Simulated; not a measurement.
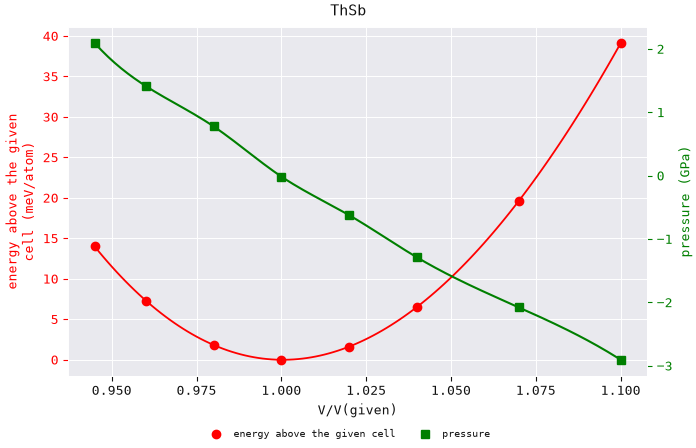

Energy above the given cell and pressure against V/V(given) for ThSb, space group P4_2/mmc (No. 131) (cell built by us, not taken from a database).

V(given) is 41.90 Å³/atom.

A third-order Birch–Murnaghan fit gives V0 = 41.91 Å³/atom, B0 = 33.1 GPa. The energy above the given cell is 14.00 meV/atom at V/V(given) 0.945 and 39.12 meV/atom at 1.100; the lowest computed point is at V/V(given) 1.000 (0.00 meV/atom). The pressure falls from 2.092 GPa at V/V(given) 0.945 to −2.905 GPa at 1.100, and changes sign near 1.000. The solid is metallic at every point.

Computed with an electronic-structure code: plane-wave density functional theory, PAW datasets, Gaussian smearing 0.05 eV: equation of state, the given cell scaled in volume with shape and atoms relaxed at each volume (as far as symmetry leaves them free); third-order Birch-Murnaghan fit. Level: PBE, no spin polarisation.

```
    setting   value
    PAW set  soft_2
wave cutoff  420 eV
     k mesh   8×8×4
```

Cell as given: a = 4.366 Å, b = 4.366 Å, c = 8.791 Å, α = 90.00°, β = 90.00°, γ = 90.00°; 4 atoms.

Caveats: a displaced or strained cell of this compound lies below its relaxed cell.

Wall times with 4 atoms in the input, where recorded: PBE fixed-volume relaxation (7 runs), 29 to 50 s each; PBE single point, 72 s. They ran on 2 threads (processor not recorded). Each time covers all that its run computed. The program was a development build.
